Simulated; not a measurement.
# BaMn2P2: what the fields show

```
CELL_PARAMETERS angstrom
-4.03810 4.03810 0.00000
0.00000 0.00000 -13.06530
-4.03810 -4.03810 0.00000
ATOMIC_POSITIONS crystal
Ba 0.50000 0.75000 0.75000
Ba 0.00000 0.25000 0.75000
Ba 0.50000 0.25000 0.25000
Ba 0.00000 0.75000 0.25000
Mn 0.25000 0.00000 0.50000
Mn 0.75000 0.50000 0.50000
Mn 0.25000 0.50000 0.00000
Mn 0.75000 0.00000 0.00000
Mn 0.25000 0.50000 0.50000
Mn 0.75000 0.00000 0.50000
Mn 0.25000 0.00000 0.00000
Mn 0.75000 0.50000 0.00000
P 0.50000 0.39320 0.75000
P 0.00000 0.89320 0.75000
P 0.50000 0.89320 0.25000
P 0.00000 0.39320 0.25000
P 0.50000 0.10680 0.75000
P 0.00000 0.60680 0.75000
P 0.50000 0.60680 0.25000
P 0.00000 0.10680 0.25000
```

Space group I4/mmm; not relaxed (largest force 1.0 eV/Å); computed pressure about −7 GPa in this cell; the SCF solution may not be the lowest one; the program warned that another magnetic order may lie lower; spin-polarised.

All numbers below come from an electronic-structure code, DFT PBEsol, scalar-relativistic, plane waves, PAW.

The density is the valence pseudo-density of a PAW calculation; it isn't the true density close to the nuclei.

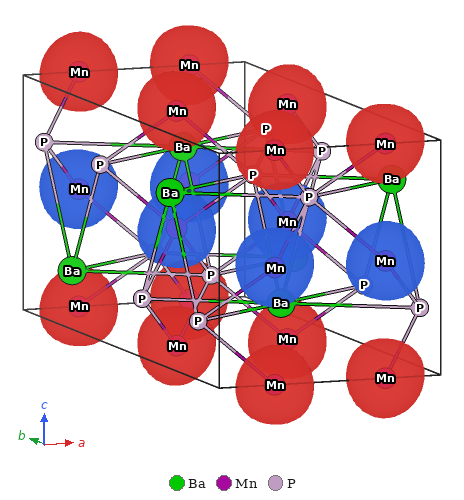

Figure 1. Isosurfaces of the magnetisation density (up minus down) at +0.15 (blue) and −0.15 e/Å³ (red), seen slightly off an axis. Sticks mark near contacts.

**Which atoms carry the moments, and with what signs?**

The spin density sits on Mn: +3.2 μB (×4) and −3.2 μB (×4) in one cell of 20 atoms: antiferromagnetic in this solution, which needn't be the ground state, with some nearest magnetic neighbours parallel and some opposed. The cell of the calculation (20 atoms) carries 0.0 μB of net spin moment.

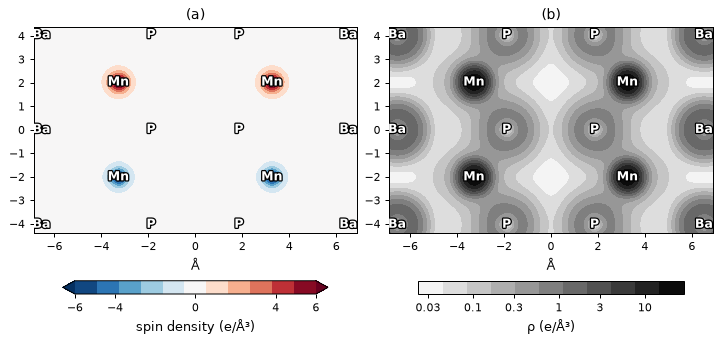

Figure 2. (a) spin density; (b) valence electron density on the (101̄) plane of the cell of the magnetic structure.

**What do the fields say about this system?**

- The section cuts through Ba, Mn and P sites.
- Mn–P (2.45 Å): ρ at the midpoint is about 0.43 e/Å³.
- Between the atoms the lowest density in this plane is 0.03 e/Å³.

Time and hardware: the PBEsol single point behind this (20 atoms in its input) took 2.3 min of wall time on 4 threads of Intel Xeon at 2.5 GHz (Skylake/Cascade Lake), with a peak memory of 3.2 GiB. The command was `dft run input.yaml --threads 4 --pin off --max-ram 10240MiB --backend cpu --events-out ev --progress --plain --runs-dir out`. The host was shared, and the program was a development build.
